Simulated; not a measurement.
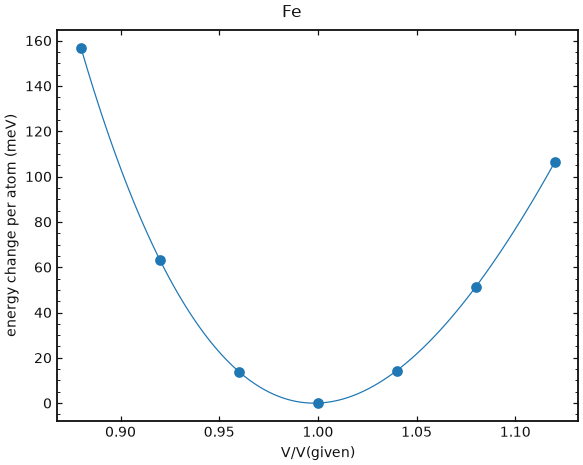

The picture above shows the energy change per atom against V/V(given) for Fe, space group Fm-3m (No. 225).

Starting cell:
```
CELL_PARAMETERS angstrom
0.00000 1.73437 1.73437
1.73437 0.00000 1.73437
1.73437 1.73437 0.00000
ATOMIC_POSITIONS crystal
Fe 0.00000 0.00000 0.00000
```

Method: plane-wave DFT, scalar-relativistic PAW made under PBE with cores redone for the functional, no dispersion; the given relaxed cell is scaled uniformly, energy at zero smearing counts from the unscaled cell, pressure at the given Fermi-Dirac smearing is positive in compression. Level: revPBE, no spin polarisation.

- wave cutoff: 420 eV
- smearing width: 0.1 eV
- k mesh: 17×17×17

V(given) is 10.43 Å³/atom.

From this curve and the settings, what does the calculation give for the pressure at the same points?

The pressure falls from 46.38 GPa at V/V(given) 0.88 to −23.37 GPa at 1.12, and changes sign near 1.00.

| V/V(given) | pressure (GPa) |
| --- | --- |
| 0.88 | 46.38 |
| 0.92 | 27.39 |
| 0.96 | 12.23 |
| 1.00 | 0.13 |
| 1.04 | −9.54 |
| 1.08 | −17.24 |
| 1.12 | −23.37 |

Note: held non-magnetic: a magnetic state may lie lower.

Run times: 7 timed runs behind this (revPBE equation of state) took 0.75 to 1.3 s of wall time each (median 0.97 s), on 2 threads (processor not recorded). The program was a development build.
